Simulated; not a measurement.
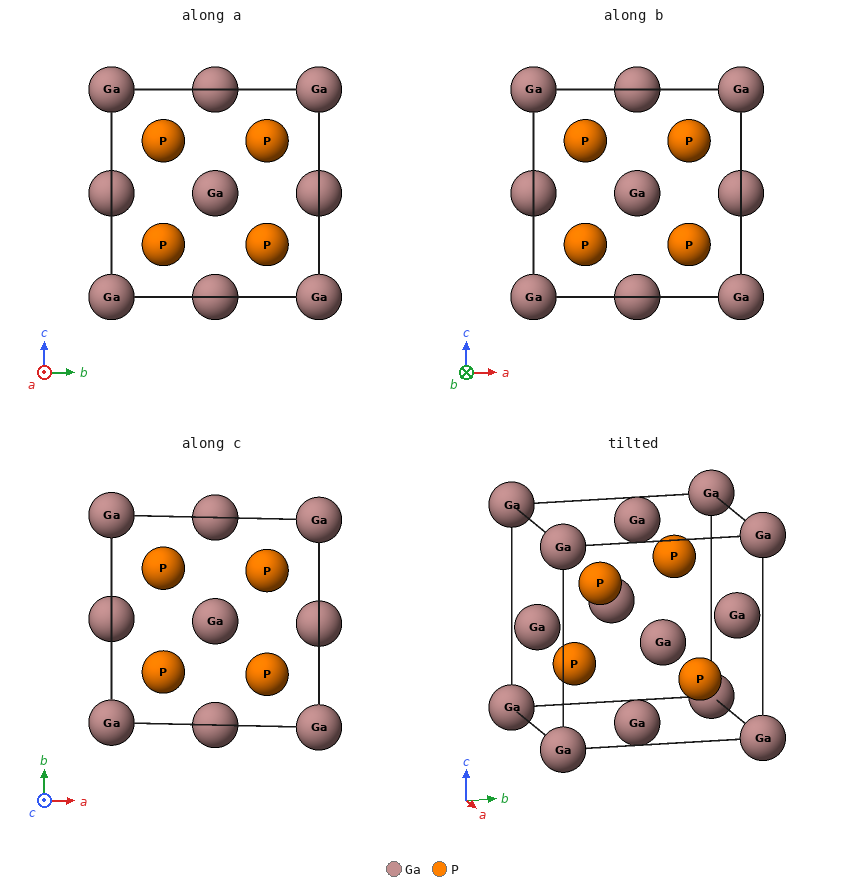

Spheres-only drawing of the structure, looking along the a axis, along the b axis, along the c axis and slightly off an axis. The parallelepiped is the drawn cell (a repeat of the simulation cell).

Lattice parameters: a = 5.4512 Å, b = 5.4512 Å, c = 5.4508 Å, α = 90.000°, β = 90.000°, γ = 91.306°.

Question: Write the structure as a CIF in P1 with every atom of the cell, with free fractional coordinates to two decimals.

Answer:
```cif
data_structure
_symmetry_space_group_name_H-M 'P 1'
_symmetry_Int_Tables_number 1
_cell_length_a 5.4512
_cell_length_b 5.4512
_cell_length_c 5.4508
_cell_angle_alpha 90.000
_cell_angle_beta 90.000
_cell_angle_gamma 91.306
_cell_volume 161.93
loop_
_atom_site_label
_atom_site_type_symbol
_atom_site_fract_x
_atom_site_fract_y
_atom_site_fract_z
_atom_site_occupancy
Ga1 Ga 0.00 0.00 0.00 1
Ga2 Ga 0.50 0.50 0.00 1
Ga3 Ga 0.50 0.00 0.50 1
Ga4 Ga 0.00 0.50 0.50 1
P1 P 0.25 0.25 0.25 1
P2 P 0.75 0.75 0.25 1
P3 P 0.75 0.25 0.75 1
P4 P 0.25 0.75 0.75 1
```

Origin of the cell: a structure type filled with these elements by a generator (whether the compound takes this form wasn't checked). The cell was then strained or its atoms displaced on purpose. The program was used for an electronic-structure calculation on it.

Cost: the r2SCAN single point behind this (2 atoms in its input) took 4.1 s (wall time) on 4 threads (processor not recorded). The program was a development build.
